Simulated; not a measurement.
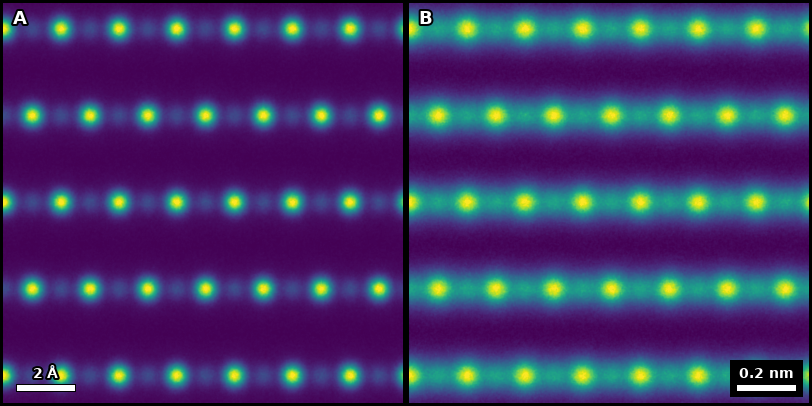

Two simulated images of the same area of KI (Pm-3m, No. 221) along [221], with a probe of 0.60 Å. One is incoherent Z contrast (Z^1.6 per atom), the other the projected potential of neutral atoms blurred by the probe (iDPC-like, thin sample). Brightness is counted from the darkest point of the image. Shot noise was added. Atomic positions: the input geometry of a calculation; the starting structure was generated, so it need not be a known form of this composition.

Question: Which panel is which, and how can one tell?

Answer: A is the Z-contrast image and B the potential image. The columns of 1 K per repeat reach about 22 % of the brightest peak (1 I) in A but about 57 % in B, mainly since the potential grows much more slowly with atomic number.

The PBE single point behind this (2 atoms in its input) took 1.3 s of wall time on 4 threads (processor not recorded). The program was a development build.
